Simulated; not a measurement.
**Band-structure calculation, with input and output: GaN**

GaN (P6₃mc, 4 atoms in the cell), computed with DFT, r2SCAN, plane waves, PAW, no spin polarisation.

The structure was built on a prototype by a generator. The geometry comes from this level: r2SCAN (a point of a series of strains). It belongs to a series of runs on one base structure; here: uniaxial_z strain -3.0%.

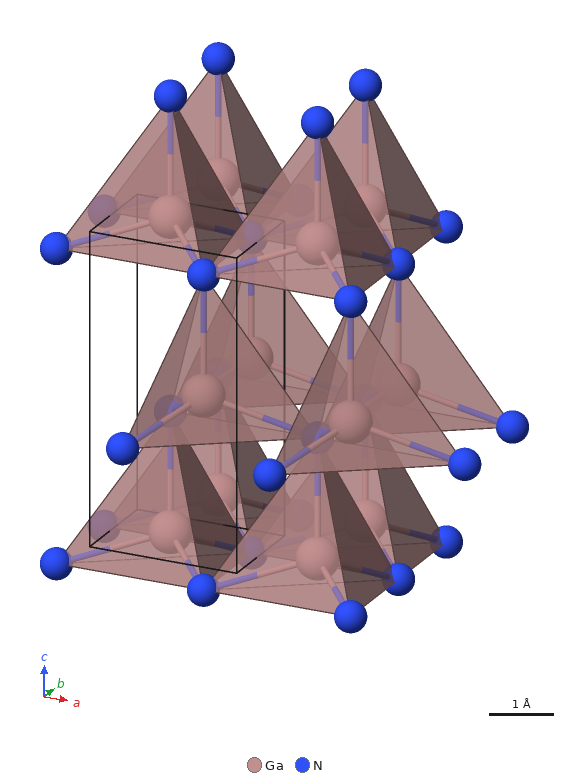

Figure 1. The structure as given in the input (polyhedral view of the cell of the calculation, repeated 2 × 2 × 1, seen slightly off an axis; polyhedra are completed across the faces of the cell).

The input:
```yaml
crystal:
  lattice:
    - [3.1831493761, 0.0, 0.0]
    - [-1.591574688, 2.7566882238, 0.0]
    - [0.0, 0.0, 5.0281164724]
  atoms:
    - { symbol: Ga, position: [0.3333333333, 0.6666666667, -0.0037445332] }
    - { symbol: Ga, position: [0.6666666667, 0.3333333333, 0.4962554668] }
    - { symbol: "N", position: [0.3333333333, 0.6666666667, 0.3787445332] }
    - { symbol: "N", position: [0.6666666667, 0.3333333333, 0.8787445332] }
kpoints:
  mp_grid: { grid: [12, 12, 6] }
  band_path:
    path:
      - [0.0, 0.0, 0.0]
      - [0.5, 0.0, 0.0]
      - [0.3333333333, 0.3333333333, 0.0]
      - [0.0, 0.0, 0.5]
      - [0.5, 0.0, 0.5]
      - [0.3333333333, 0.3333333333, 0.5]
    npoints: 1
hamiltonian:
  xc: r2scan
scf:
  occupations: { method: fixed }
  n_extra_bands: 5
output:
  forces: true
  stress: true
  eigenvalues: true
  write_density: true
  write_potential: true
  elf: true
  volumetric_format: npy
```

Command:
```bash
dft run input.yaml --threads 2 --pin off --max-ram 29491MiB --backend cpu --events-out ev --progress --plain --runs-dir out
```

Log:
```
scf.n_extra_bands = 5 over 18 filled bands (N_el = 36.0): the run solves 23 bands
Engine: dft, x86_64-unknown-linux-gnu
Pseudopotentials: kind: paw
Pseudopotential: Ga, paw, valence charge 13, recommended cutoff 500 eV (meta_gga), Ga.paw
Pseudopotential: N, paw, valence charge 5, recommended cutoff 500 eV (meta_gga), N.paw
Functional definition: r2SCAN
  parameter k0 = 0.174
  parameter k1 = 0.065
  parameter a1 = 4.9479
  exchange = r2scan_x(k0 = k0, k1 = k1, a1 = a1)
  correlation = r2scan_c
Crystal: 4 atoms, lattice volume = 44.121 Å³
Basis set: ecut = 500 eV, 1093 PW (Γ), exchange–correlation on 96×96×160 points (64 copies of the dense FFT grid, shifted against one another)
Bands: 23, of which v1, the nominal top of the filled ones, is band 18 counted from 1 (17 counted from 0)
Symmetry: 12 space group operations
Space group: P63mc (ITA 186), of the structure as read, at distance tolerance 3.5e-5 Å
k-points: 76 of 864 (time reversal used)
Non-local potential: Ga, projectors of the file, l = 0: 2, l = 1: 2, l = 2: 3, l = 3: 1
Non-local potential: N, projectors of the file, l = 0: 2, l = 1: 2, l = 2: 1
PAW form: soft (Blöchl's): semilocal exchange-correlation on the pseudo side does not see the compensation charge
PAW frozen core: Ga, regenerated for the run's functional (the file was generated under x = pbe(κ = 0.804, μ = 0.2195149727645171), c = pbe(β = 0.06672455060314922))
PAW frozen core: N, regenerated for the run's functional (the file was generated under x = pbe(κ = 0.804, μ = 0.2195149727645171), c = pbe(β = 0.06672455060314922))
PAW one-centre angular grid: Ga, 590 points (default); XC on 160 Gauss nodes
PAW one-centre angular grid: N, 302 points (default); XC on 160 Gauss nodes
Initial density: superposition of atomic densities (neutral atoms: chi_scale 0, normalization atom), corrected by the library's trained network
Initial wavefunctions: pseudopotential atomic-orbital guess
Functional: x = r2scan, c = r2scan; τ floored in thin density (d = 2e-4 eV/Å³)
SCF iter   1: F=—  HF=-8352.653185 eV  |F-HF|=—  |Δ(HF+E_count)|=         —  Δρ=1.27e-2  dr2=2.70e-2  dr2_τ=2.12e-1  ethr=1.77e-3  ⟨swp⟩=4.3  Hψ=6243  notcnv=0  defer=181
preconditioner: auto → Resta (q_TF=auto, 2.637 Å⁻¹)  ε∞=4.3  [insulator: Δε(μ)=2.473 eV  Ē_g=18.529 eV  n_scr=22 (ndim 8)  ℏωp=33.5 eV  f_vac=0.008  ε∞_Penn≈4.3]
SCF iter   2: F=—  HF=-8352.722547 eV  |F-HF|=—  |Δ(HF+E_count)|=   6.94e-2  Δρ=5.99e-3  dr2=9.73e-3  dr2_τ=3.26e-4  ethr=7.50e-5  ⟨swp⟩=2.8  Hψ=3963  notcnv=0  defer=225
SCF iter   3: F=—  HF=-8352.721940 eV  |F-HF|=—  |Δ(HF+E_count)|=   6.07e-4  Δρ=3.76e-3  dr2=2.66e-3  dr2_τ=9.23e-5  ethr=2.70e-5  ⟨swp⟩=3.0  Hψ=3060  notcnv=0  defer=225
SCF iter   4: F=—  HF=-8352.721947 eV  |F-HF|=—  |Δ(HF+E_count)|=   6.84e-6  Δρ=3.09e-4  dr2=2.32e-5  dr2_τ=8.45e-6  ethr=7.40e-6  ⟨swp⟩=3.0  Hψ=3182  notcnv=0  defer=225
SCF iter   5: F=—  HF=-8352.721967 eV  |F-HF|=—  |Δ(HF+E_count)|=   2.00e-5  Δρ=1.28e-4  dr2=3.62e-6  dr2_τ=4.07e-7  ethr=6.46e-8  ⟨swp⟩=2.1  Hψ=2929  notcnv=0  defer=81
SCF iter   6: F=—  HF=-8352.721971 eV  |F-HF|=—  |Δ(HF+E_count)|=   4.07e-6  Δρ=3.27e-5  dr2=5.06e-7  dr2_τ=2.26e-8  ethr=1.00e-8  ⟨swp⟩=2.7  Hψ=3040  notcnv=0  defer=85
SCF iter   7: F=—  HF=-8352.721971 eV  |F-HF|=—  |Δ(HF+E_count)|=   1.40e-8  Δρ=1.63e-5  dr2=1.15e-7  dr2_τ=7.53e-9  ethr=2.78e-10  ⟨swp⟩=12.7  Hψ=13469  notcnv=0
SCF iter   8: F=-8352.721971 eV  HF=-8352.721971 eV  |F-HF|=1.24e-8  |Δ(HF+E_count)|=   1.95e-8  Δρ=7.01e-6  dr2=2.14e-8  dr2_τ=3.56e-10  ethr=2.78e-10  ⟨swp⟩=7.0  Hψ=9318  notcnv=0
SCF 1 converged in 8 iterations: F = -8352.721971 eV  dr2 = 2.14e-8
  greatest PAW one-centre occupation: 0.995 electrons in one spin orbital (limit 2), on the Ga atom at site 0 (counted from 0), in its partial waves of l = 2
NSCF: frozen V_eff on 6 k-points
SCF converged after 8 iterations
Free energy (F): -8352.721971 eV
Harris-Foulkes:  -8352.721971 eV  (|F-HF|=1.24e-8)
Internal energy: -8352.721971 eV  (E = F + TS)
E sigma→0 (E₀):  -8352.721971 eV
Fermi energy:    10.039714 eV
--- Per-component energies (eV) ---
  E_band       = -14.483071
  E_kinetic    = 497.071164
  E_local      = -3857.995600  (includes V_loc(G=0)·N_el)
  E_nonlocal   = 953.280151
  E_hartree    = 1785.321608
  E_xc         = -244.540336
  E_vxc        = -288.624483  (∫ρ·V_xc dr)
  E_paw        = -4274.707238  (= ΣΔE_a)
  E_vpaw       = -904.579491  (= ΣTr[D̂ρ^β])
  E_aug_tail   = -0.000041  (compensation charges beyond the density's cutoff)
  E_vtau       = 15.719566  (kinetic-family band-sum trace: ∫τ·v_τ [+ j·A + Jᵃ·Aᵃ] dr)
  E_ewald      = -3209.786410
  E_core_change = -1.365269  (= ΣΔE_core)
  E_smearing   = -0.000000  (= −TS)
  E_closure    = -0.000000  (closes the sum)
  Σ components = -8352.721971   (vs F -8352.721971, Δ=0.00e0)
--- Forces (eV/Å), atoms counted from 1 ---
  atom   1  Ga     0.00000000     0.00000000     0.00047373
  atom   2  Ga     0.00000000    -0.00000000     0.00047373
  atom   3  N      0.00000000     0.00000000    -0.00047645
  atom   4  N     -0.00000000    -0.00000000    -0.00047645
  max |Σ_I F_I| component: 5.44e-6 eV/Å
--- Stress (GPa, compression-positive) ---
        3.332944      -0.000000       0.000000
       -0.000000       3.332944       0.000000
        0.000000       0.000000      12.451397
  P = ⅓ Tr σ = 6.3724 GPa (63.724 kbar)
--- Band table (eV; the first three rows and the last of 76) ---
  k-point 0: bands = ["-7.1198", "-6.0281", "-3.9470", "-3.9429", "-3.9429", "-3.8657", "-3.8657", "-3.6449", "-3.6449", "-3.5289", "-3.5289", "-2.2627", "2.6918", "8.7063", "8.7063", "9.8997", "9.8997", "10.0397", "12.5577", "14.6526", "20.3637", "20.4570", "20.4570"]
  k-point 1: bands = ["-7.0296", "-6.0711", "-3.9414", "-3.9414", "-3.9261", "-3.8743", "-3.8743", "-3.6338", "-3.6338", "-3.5336", "-3.5336", "-2.5707", "3.2491", "8.7830", "8.7830", "9.2701", "9.8170", "9.8170", "13.2023", "14.7325", "20.1295", "20.4763", "20.4763"]
  k-point 2: bands = ["-6.7868", "-6.2166", "-3.9342", "-3.9342", "-3.8952", "-3.8952", "-3.8362", "-3.6063", "-3.6063", "-3.5487", "-3.5487", "-3.1498", "4.5645", "7.8072", "8.9952", "8.9952", "9.5926", "9.5926", "14.2079", "14.8947", "19.6390", "20.1084", "20.6116"]
  k-point 75: bands = ["-5.8339", "-5.8339", "-3.8092", "-3.8092", "-3.7734", "-3.7734", "-3.6150", "-3.6150", "-3.6034", "-3.6034", "-2.0031", "-2.0031", "3.5014", "3.5014", "5.4835", "5.4835", "8.5460", "8.5460", "17.4042", "17.4042", "18.0843", "18.0843", "19.8776"]
```

File bands.tsv:
```
# k_distance	band_0	band_1	band_2	band_3	band_4	band_5	band_6	band_7	band_8	band_9	band_10	band_11	band_12	band_13	band_14	band_15	band_16	band_17	band_18	band_19	band_20	band_21	band_22
# fermi_ev = 10.039714
# lock_threshold_ev = 1e-6
# [0, 0, 0] at k_distance = 0.000000
# [0.5, 0, 0] at k_distance = 1.139626
# [0.3333333333, 0.3333333333, 0] at k_distance = 1.797589
# [0, 0, 0.5] at k_distance = 3.254312
# [0.5, 0, 0.5] at k_distance = 4.393938
# [0.3333333333, 0.3333333333, 0.5] at k_distance = 5.051901
# levels_relative_to = fermi_ev
# free_energy_ev = -8352.721971
# largest_residual_norms_ev = 2.410e-4 2.186e-4 8.483e-4 6.326e-4 6.541e-4 6.765e-4 5.598e-4 5.808e-4 7.182e-4 9.562e-4 5.263e-4 4.084e-4 3.329e-4 6.301e-4 8.216e-4 6.925e-4 3.447e-4 5.540e-4 1.109e-3 1.359e-3 5.495e-4 6.877e-4 5.448e-4
0.000000	-17.159562	-16.067837	-13.986706	-13.982613	-13.982613	-13.905445	-13.905445	-13.684581	-13.684581	-13.568575	-13.568575	-12.302391	-7.347935	-1.333455	-1.333455	-0.139966	-0.139966	0.000000	2.517969	4.612918	10.323951	10.417329	10.417329
1.139626	-16.116486	-15.873594	-13.918738	-13.896829	-13.776118	-13.719963	-13.686144	-13.672881	-13.587955	-13.538624	-12.561804	-12.049325	-6.780298	-5.514546	-4.474504	-3.171867	-2.346458	-1.181272	5.367890	6.265051	6.811004	9.628547	11.215120
1.797589	-15.936596	-15.936596	-13.973177	-13.749442	-13.749442	-13.716854	-13.698529	-13.698529	-13.641269	-13.579301	-12.052722	-12.052722	-5.769051	-5.575399	-5.575399	-3.213389	-3.213389	-2.930469	5.762325	8.686477	8.686477	9.053294	10.923274
3.254312	-16.516435	-16.516435	-13.957709	-13.957709	-13.957709	-13.957709	-13.640963	-13.640963	-13.614200	-13.614200	-13.614200	-13.614200	-3.867476	-3.867476	-0.748957	-0.748957	-0.748957	-0.748957	4.795864	4.795864	9.414294	9.414294	10.931883
4.393938	-15.926288	-15.926288	-13.920090	-13.920090	-13.783655	-13.783655	-13.658084	-13.658084	-13.576871	-13.576871	-12.355207	-12.355207	-6.990100	-6.990100	-2.258318	-2.258318	-1.931577	-1.931577	5.003908	5.003908	8.580127	8.580127	10.913524
5.051901	-15.873661	-15.873661	-13.848951	-13.848951	-13.813078	-13.813078	-13.654711	-13.654711	-13.643157	-13.643157	-12.042828	-12.042828	-6.538308	-6.538308	-4.556263	-4.556263	-1.493710	-1.493710	7.364460	7.364460	8.044543	8.044543	9.837840
```

File rho_z.tsv:
```
# z_ang	rho[e/angstrom^3]
# format = dft-planar-average/11
# lattice	3.183149376	-0.000000000	0.000000000
# lattice	-1.591574688	2.756688224	0.000000000
# lattice	0.000000000	0.000000000	5.028116472
# sites	4
# site	31	0.000000000	1.837792149	-0.018827949
# site	31	1.591574688	0.918896075	2.495230287
# site	7	0.000000000	1.837792149	1.904371626
# site	7	1.591574688	0.918896075	4.418429862
0.000000	2.209415e0
0.125703	1.786909e0
0.251406	1.138539e0
0.377109	6.315465e-1
0.502812	3.588903e-1
0.628515	2.379789e-1
0.754217	1.888273e-1
0.879920	1.761312e-1
1.005623	1.886242e-1
1.131326	2.239638e-1
1.257029	2.835611e-1
1.382732	3.703711e-1
1.508435	4.810408e-1
1.634138	5.988427e-1
1.759841	7.068113e-1
1.885544	8.105769e-1
2.011247	9.514978e-1
2.136950	1.212995e0
2.262652	1.652085e0
2.388355	2.109977e0
2.514058	2.209415e0
2.639761	1.786909e0
2.765464	1.138539e0
2.891167	6.315465e-1
3.016870	3.588903e-1
3.142573	2.379789e-1
3.268276	1.888273e-1
3.393979	1.761312e-1
3.519682	1.886242e-1
3.645384	2.239638e-1
3.771087	2.835611e-1
3.896790	3.703711e-1
4.022493	4.810408e-1
4.148196	5.988427e-1
4.273899	7.068113e-1
4.399602	8.105769e-1
4.525305	9.514978e-1
4.651008	1.212995e0
4.776711	1.652085e0
4.902414	2.109977e0
```

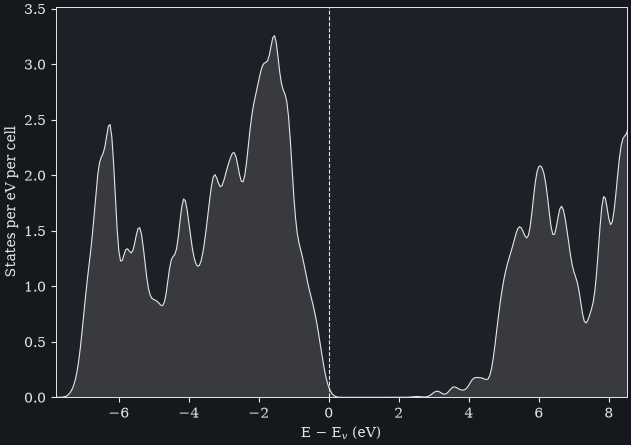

Figure 2. Density of states (the curve is built from the levels of the k mesh with Gaussians 0.3 eV wide, which also blur the band edges), with energies from the valence-band top. There is a gap of 2.52 eV on the k-point mesh. Small ripples come from the finite k-point mesh.

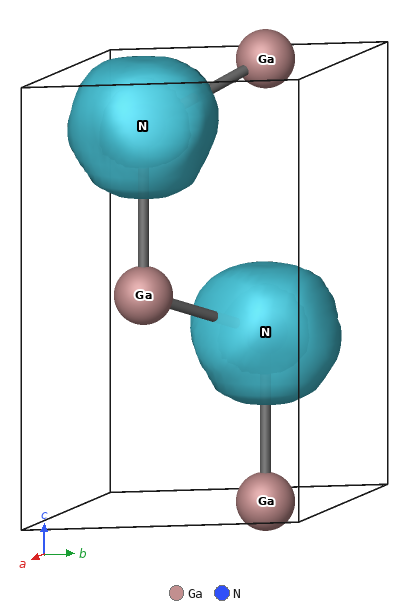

Figure 3. Isosurface of the ELF at 0.75 (cyan), seen slightly off an axis. Only the valence region is drawn (cores and ρ < 0.01 e/Å³ removed). Sticks mark near contacts. The outline is the cell set on symmetry axes. Along the contacts the grid gives the following. Ga–N (1.92 Å): the ELF is about 0.50 at the midpoint. In a PAW calculation such maps are meaningful between the atoms, not at the nuclei.

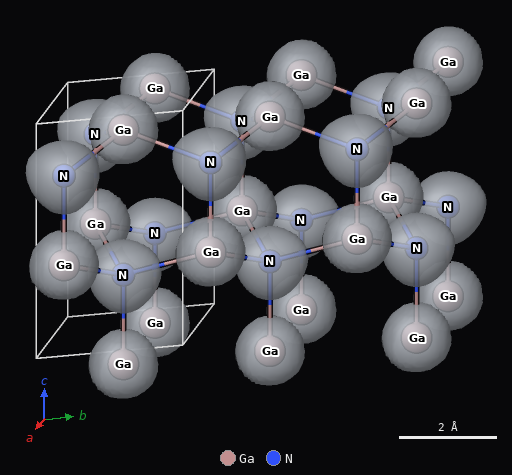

Figure 4. Isosurface of the valence electron density at 1 e/Å³ (grey), seen slightly off an axis. Sticks mark near contacts. The outline is the cell set on symmetry axes. At this value the density breaks into separate islands; it holds about 70 % of the electrons treated as valence (semicore included). It is pinched off along the Ga–N (1.92 Å) contacts. On the grid the lowest density along these lines, outside the cores, is 0.75 e/Å³ (Ga–N, 1.92 Å).

Results in brief:

| quantity | value |
| --- | --- |
| outcome | converged |
| space group (tolerance 0.01 Å) | P6₃mc (186) |
| electrons treated | 36 |
| free energy | −8352.7220 eV |
| Fermi energy | 10.040 eV |
| gap on the k-point mesh | 2.52 eV |
| pressure | 6.37 GPa |
| largest force (length of the vector) | under 0.001 eV/Å |
| hardware | 2 threads of AMD EPYC (Zen 3), 1656 GiB of memory available, shared host |
| wall time | 7.6 s (CPU time 15 s) |
| peak memory | 0.63 GiB |
